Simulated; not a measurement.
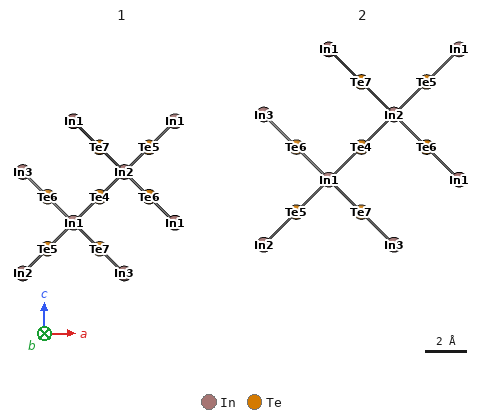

Two geometries of a crystal of In3Te4 (a generated structure, set up in F-43m) (coarse preliminary run), drawn at one scale. One is the start of a relaxation, the other its converged end. Style: ball-and-stick. Shown: the atoms within 5.8 Å of the atom that moves most (axes of the conventional cell (4 times the calculation's cell)), along the b axis. Lengths and directions refer to the drawn axes.

All numbers below come from an electronic-structure code, DFT PBE, scalar-relativistic, plane waves, PAW. Set-up: plane-wave cutoff 420 eV; k-point mesh 4 × 4 × 4; occupations gaussian; smearing width 0.1 eV; no spin polarisation; cell and atoms relaxed; force threshold 0.04 eV/Å; at most 70 steps.

**Which of the two is the end point?**

Structure 2 is the relaxed one. After 9 accepted moves (11 points after the start) the energy has fallen by 24.029 eV per cell of the calculation. Largest force component: 3.7 eV/Å at the start, 0.0025 eV/Å at the end. The pressure goes from 54.89 to 0.05 GPa. At 2 points the geometry stayed and the basis and grid were re-selected for the new cell (energy shift of 0.905 eV per cell of the calculation at most each time). The largest moves relative to the cell, 0.074 Å, are those of Te4, Te5, Te6 and Te7. Te4 goes along [−1 1 −1]. In stays in place. The volume changes by +111.3 %, with a = b = c 10.007 → 12.842 Å (+28.3 %). Among the contacts that change: Te4–Te5 3.448 → 4.546 Å, In2–Te4 2.112 → 2.784 Å, In1–Te4 2.222 → 2.777 Å. The space group stays F-43m (No. 216). The run took 2.7 min on 1 thread of Arm Neoverse V2, on a shared host, peak memory 0.73 GiB.
